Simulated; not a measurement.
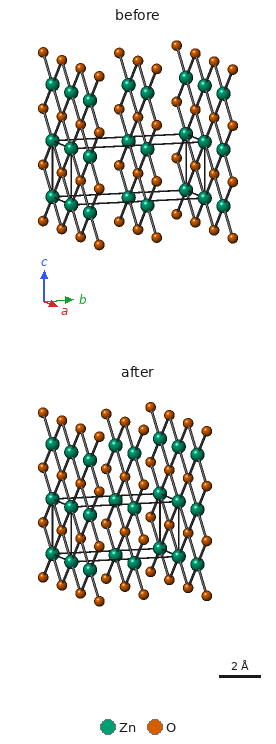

The structure of a crystal of ZnO (a generated structure, set up in Cmmm) before (top) and after (bottom) a relaxation, at one scale.

Style: ball-and-stick. Shown: the conventional cell (2 times the calculation's cell), repeated 2 × 1 × 2 with one cell outlined, slightly off an axis. Lengths and directions refer to the drawn axes.

The run lets cell and atoms move.

Level of theory: Kohn-Sham DFT of a periodic cell, PBEsol with D4, built-in PAW.

Input file:
```yaml
crystal:
  lattice:
    - [1.43323, -3.52708, 0.0]
    - [1.43323, 3.52708, 0.0]
    - [0.0, 0.0, 2.83849]
  atoms:
    - { symbol: Zn, position: [0.0, 0.0, 0.0] }
    - { symbol: O, position: [0.5, 0.5, 0.5] }
hamiltonian:
  xc: pbesol
  pseudopotentials: { kind: paw }
  dispersion: d4
kpoints:
  mp_grid: { grid: [10, 10, 9] }
scf:
  occupations: { method: fermi_dirac, width: 0.05 }
output:
  forces: true
  stress: true
  eigenvalues: true
relax:
  f_tol: 0.01
  max_steps: 40
  cell: { stress_tol: 0.05 }
```

Command:
```bash
dft run input.yaml --threads 2 --pin off --max-ram 5632MiB --backend cpu --events-out ev --progress --plain --runs-dir out
```

**What changed between the two?**

The atoms keep their places relative to the cell (all moves are under 0.005 Å). The drawn cell changes as follows: a 2.866 → 2.870 Å (+0.1 %), b 7.054 → 5.678 Å (−19.5 %), c 2.838 → 2.771 Å (−2.4 %); the volume changes by −21.3 %. Near-neighbour distances that change, for instance: O–Zn 2.017 → 1.995 Å. The space group stays Cmmm (No. 65). The energy falls by 44.8 meV per atom in 8 accepted moves (11 points after the start). All forces vanish by symmetry, so only the cell relaxes. The pressure goes from −6.01 to −0.04 GPa. The SCF was repeated 3 times at an unchanged geometry on a basis and grid sized afresh for the cell, which shifted the energy by 3.7 meV per atom at most.

Run time: the PBEsol+D4 cell relaxation behind this (2 atoms in its input) took 27 s on 2 threads of Intel Xeon at 2.7 GHz, with a peak memory of 0.4 GiB. The host was shared, so the time is rough. The program was a development build.
